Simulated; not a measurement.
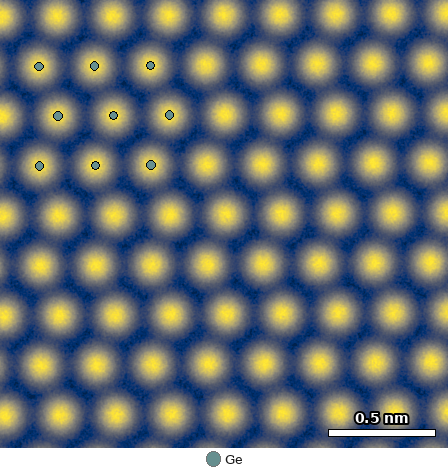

Dark-field STEM-like image of Ge (P6_3/mmc, No. 194) along [100]. The image is simulated as a sum over atoms of Z^1.7, blurred by a 1.30 Å probe (no channelling). The probe carries 15 % of its weight in a tail 2.5 times as wide. The display is stretched by a gamma of 0.65; percentages refer to the linear signal. Shot noise was added. Model: the input geometry of an electronic-structure calculation (not necessarily at equilibrium); the starting structure was generated, so it need not be a known form of this composition.

Coloured dots in one corner mark the columns of the model.

Q: Interpret the image.

A: The columns repeat on a rectangular net of 2.66 × 4.75 Å (plane group p2mg). All columns are alike (Ge). The shortest distance between visible columns is 2.54 Å in projection. Along the beam the structure repeats every 3.07 Å (by the cell; the image doesn't show it).

Time and hardware: the calculation behind this (2 atoms in its input) needed 11 s (wall time) on one thread (processor not recorded). The program was a development build.
